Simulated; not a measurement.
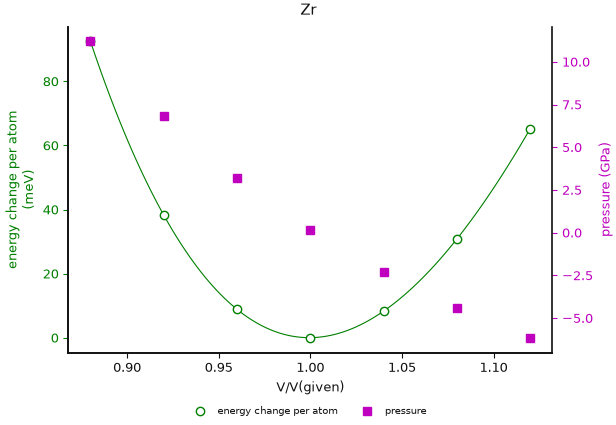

The picture above shows the energy change per atom and pressure against V/V(given) for Zr, space group Pm-3m (No. 221).

Cell as given: a = 2.913 Å, b = 2.913 Å, c = 2.913 Å, α = 90.00°, β = 90.00°, γ = 90.00°; 1 atom.

How it was computed, with an electronic-structure code: plane-wave DFT, scalar-relativistic PAW made under PBE with cores redone for the functional, no dispersion; the given relaxed cell is scaled uniformly, energy at zero smearing counts from the unscaled cell, pressure at the given Fermi-Dirac smearing is positive in compression. Level: PBE, no spin polarisation.

wave cutoff 420 eV; smearing width 0.1 eV; k mesh 18×18×18.

V(given) is 24.73 Å³/atom.

Give the values behind the plot as a table.

```tsv
V/V(given)	energy change per atom (meV)	pressure (GPa)
0.88	92.47	11.20
0.92	38.32	6.83
0.96	8.84	3.20
1.00	0.00	0.18
1.04	8.34	-2.32
1.08	30.91	-4.41
1.12	65.25	-6.15
```

Run times: 7 timed runs behind this (PBE equation of state) took 6 to 7.5 s of wall time each (median 6.7 s), on one thread (processor not recorded). The program was a development build.
